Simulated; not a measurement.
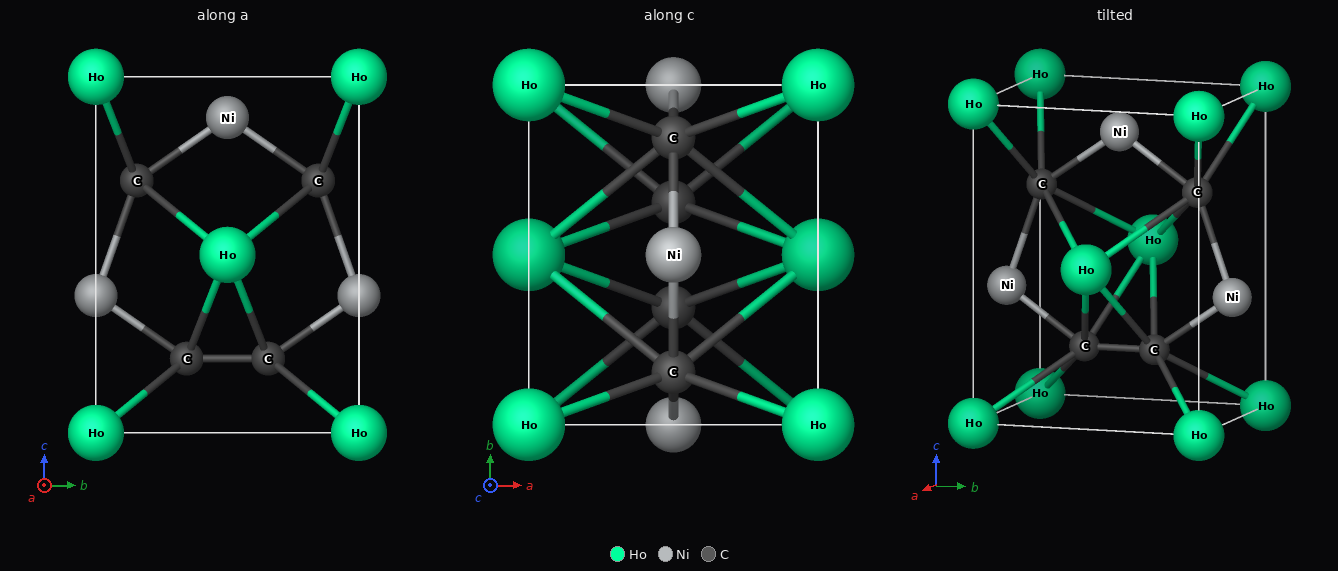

This ball-and-stick model is shown along the a axis, along the c axis and slightly off an axis. The conventional unit cell is drawn as a box.

Cell parameters: a = 3.72 Å, b = 4.37 Å, c = 5.92 Å, α = 90.00°, β = 90.00°, γ = 90.00°.

**What is the formula unit?**

HoNiC2. The cell holds 2 Ho, 2 Ni, 4 C, counting shared atoms by their share.

**To which lattice type does it belong?**

Base-centred orthorhombic.

**State the space group and its number.**

Amm2 (No. 38), with Ho on 2a, Ni on 2b and C on 4e.

**Is the bonded network molecular, chain-like, layered or three-dimensional?**

The bonds build a three-dimensional framework.

Starting structure: a structure type known for this compound. Earlier steps of the study may have refined or changed the cell and positions. It was set up as input for a calculation with the program.

Time and hardware: the PBEsol cell relaxation behind this (4 atoms in its input) was stopped at its time limit after 5.2 min of wall time on 4 threads (processor not recorded). The program was a development build.
